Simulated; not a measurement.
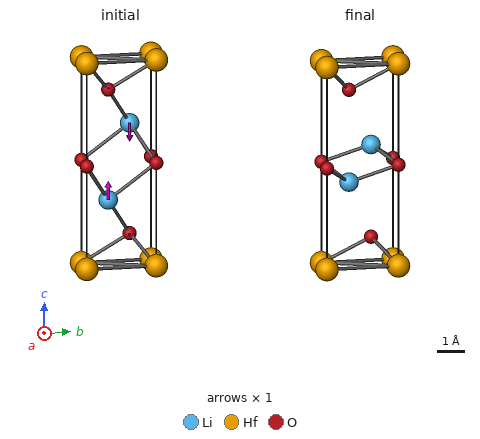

The structure of a crystal of Li$_{2}$HfO$_{3}$ (built on the K2NaCl3-164 type type) before (left) and after (right) a relaxation, at one scale. The purple arrows give the displacements (the part carried along by the change of the cell is left out), at their true length.

The picture is a ball-and-stick view of the cell of the calculation, seen from a free direction.

All numbers below come from DFT, PBEsol, plane waves, PAW. (plane-wave cutoff 420 eV; k-point mesh 9 × 9 × 4; occupations fermi dirac; smearing width 0.03 eV; no spin polarisation; cell and atoms relaxed; force threshold 0.01 eV/Å; at most 120 steps)

Describe what moved and what it gained.

The largest moves relative to the cell, 0.72 Å, are those of Li atoms. Largest moves by element: Li 0.72 Å, O 0.12 Å. Hf stays in place. The drawn cell changes as follows: a = b 3.116 → 3.206 Å (+2.9 %), c 7.708 → 7.566 Å (−1.8 %); the volume changes by +3.9 %. Some distances before and after: Li–Li 3.294 → 2.248 Å, Li–O 2.263 → 2.860 Å, Li–O 2.267 → 1.958 Å, Hf–Hf 3.116 → 3.206 Å. Bond angles that change, for instance: Li–O–Li 86.8° → 109.9°, Li–O–Li 93.2° → 70.1°, O–Li–O 86.8° → 109.9°. The space group stays P-3m1 (No. 164). Over 10 accepted moves (12 points after the start) the energy falls by 376 meV per atom. The largest force component goes from 2.4 to 0.0033 eV/Å. The pressure goes from −0.99 to −0.01 GPa. At 2 points the geometry stayed and the basis and grid were re-selected for the new cell (energy shift of 2.5 meV per atom at most each time).

Cost: the PBEsol relaxation behind this (6 atoms in its input) took 1.8 min of wall time on 2 threads of Intel Xeon at 2.5 GHz (Skylake/Cascade Lake), with a peak memory of 0.45 GiB. Command: `dft run input.yaml --threads 2 --pin off --max-ram 2211MiB --backend cpu --events-out ev --progress --plain --runs-dir out`. The host was shared, so the time is rough. The program was a development build.
